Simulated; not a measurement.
```yaml
crystal:
  lattice:
    - [5.55499, 0.00000, 0.00000]
    - [-2.77749, 4.81076, 0.00000]
    - [0.00000, 0.00000, 6.50137]
  atoms:
    - { symbol: La, position: [0.33333, 0.66667, 0.25000] }
    - { symbol: La, position: [0.66667, 0.33333, 0.75000] }
    - { symbol: Sb, position: [0.66667, 0.33333, 0.25000] }
    - { symbol: Sb, position: [0.33333, 0.66667, 0.75000] }
```

Space group P6₃/mmc; started from the h-MgO (five-fold) prototype, which need not be the ambient phase.

Level of theory: DFT, r2SCAN, plane waves, PAW.

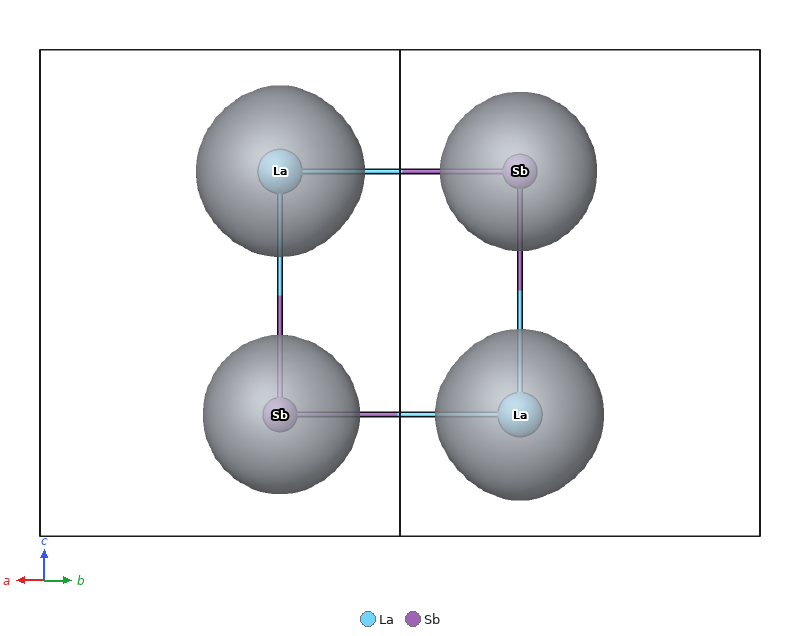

LaSb. Isosurface of the valence charge density (pseudo) at 0.5 e/Å³ (grey), seen along [110]. Sticks mark near contacts.

In a PAW calculation such maps are meaningful between the atoms, not at the nuclei.

**Which contacts does the surface bridge?**

At this value the density breaks into separate islands; it holds about 70 % of the electrons treated as valence (semicore included). It bridges none of the near contacts. It is pinched off along the sampled La–Sb (3.21 Å) and La–Sb (3.25 Å) contacts. On the grid the lowest density along these lines, outside the cores, is 0.22 e/Å³ (La–Sb, 3.21 Å) and 0.21 e/Å³ (La–Sb, 3.25 Å).

Cost: the r2SCAN single point behind this (4 atoms in its input) took 14 s (wall time) on 4 threads (processor not recorded). Launch command: `dft run input.yaml --threads 4 --pin off --max-ram 3686MiB --backend cpu --events-out ev --progress --plain --runs-dir out`. The program was a development build.
